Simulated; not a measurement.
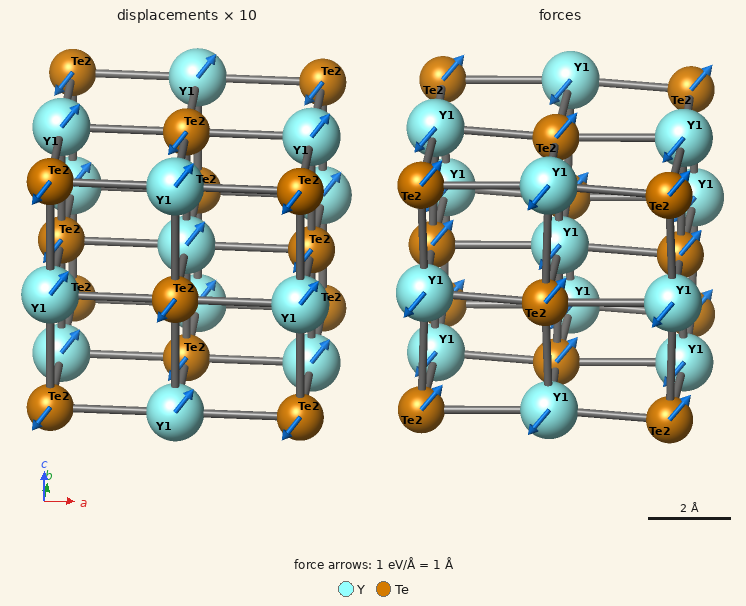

Left: solid YTe (built on the rocksalt type), with blue arrows for the displacements applied to it (without the part that the change of the cell carries along). Right: the displaced structure with the computed forces. Besides, the cell is strained by +0.7 % along [0 2 −3], −0.7 % roughly along a, −1.7 % roughly along [0 3 2] (volume −1.8 %). Style: ball-and-stick. Shown: the conventional cell (4 times the calculation's cell), from a free direction. Lengths and directions refer to the drawn axes.

All numbers below come from an electronic-structure code, DFT PBE, scalar-relativistic, plane waves, PAW. Settings: plane-wave cutoff 420 eV; k-point mesh 10 × 10 × 10; occupations gaussian; smearing width 0.05 eV; no spin polarisation.

> How do the forces relate to the distortion?

Atoms are displaced by 0.07 Å relative to the cell: Te2 0.07 Å along [−2 −1 −3], Y1 0.07 Å along [2 1 3]. No relaxation follows. The energy rises by 33.6 meV per atom. Pressure: 0.0 GPa before, 1.8 GPa after. The principal stresses (compression positive) are 2.1 GPa along [3 −1 −1], 1.8 GPa roughly along [1 3 1], 1.4 GPa along [1 −1 3]. The largest forces, 0.82 eV/Å, act on Y1 and Te2; on Te2 it points along [3 1 3]. The forces point straight back along the displacements (cosine −1.00). It is metallic before and after. Some distances before and after: Te–Y 3.084 → 2.969 to 3.197 Å. The space group (tolerance 0.01 Å) goes from Fm-3m (No. 225) to P1 (No. 1).

Of two timed runs behind this (PBE single point; inputs of 2 atoms), the shorter needed 1.1 s of wall time and the longer 16 s, on 2 threads of Arm Neoverse V2. Launch command: `dft run input.yaml --threads 2 --pin off --max-ram 2662MiB --backend cpu --events-out ev --progress --plain --runs-dir out`. The hosts were shared, so the times are rough. The program was a development build.
